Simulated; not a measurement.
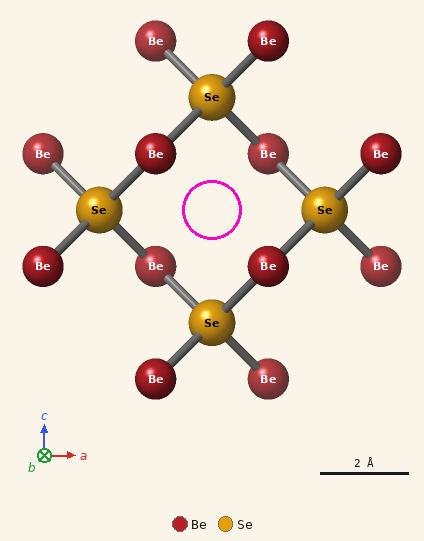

Perfect BeSe. The picture is a ball-and-stick view of the atoms within 4.6 Å of one point, in a slice 3.4 Å thick across the line of sight, seen along the b axis.

Theory: DFT, PBEsol, PAW, plane waves. (plane-wave cutoff 420 eV; k-point mesh 1 × 1 × 1; mesh shifted by (0.25, 0.25, 0.25); no spin polarisation) Fermi-Dirac smearing of 0.01 eV. A uniform background neutralises the charged cell. The axes drawn are those of the host's conventional cell.

An extra beryllium atom is put between the host's atoms (an interstitial) at the ringed place, in charge state +2. The supercell has 64 sites, and the atoms are relaxed at the host's cell.

Predict the relaxed surroundings of the defect.

Answer. The Be atom starts with 4 Be at 2.22 Å, 6 Se at 2.56 to 2.57 Å around its place and ends with 4 Be at 2.34 to 2.35 Å, 6 Se at 2.52 to 2.56 Å. Of the host's atoms, a beryllium atom moves furthest from its site, by 0.14 Å.

The relaxed defect, seen from the same direction:

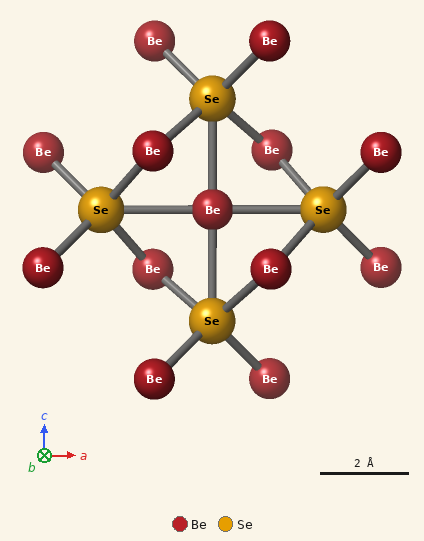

Limits of the set-up: the cell is charged, on a uniform background, and energies carry no finite-size correction.

Cost: the PBEsol relaxation behind this (65 atoms in its input) took 3.6 s (wall time) on one NVIDIA GB200 GPU, with 8 threads of Arm Neoverse V2. Command: `dft run in.yaml --threads 8 --pin off --max-ram 118750MiB --runs-dir r --events-out ev --progress --plain --backend cuda --devices 0, --max-vram 170GiB`. The machine was shared, and the program was a development build.
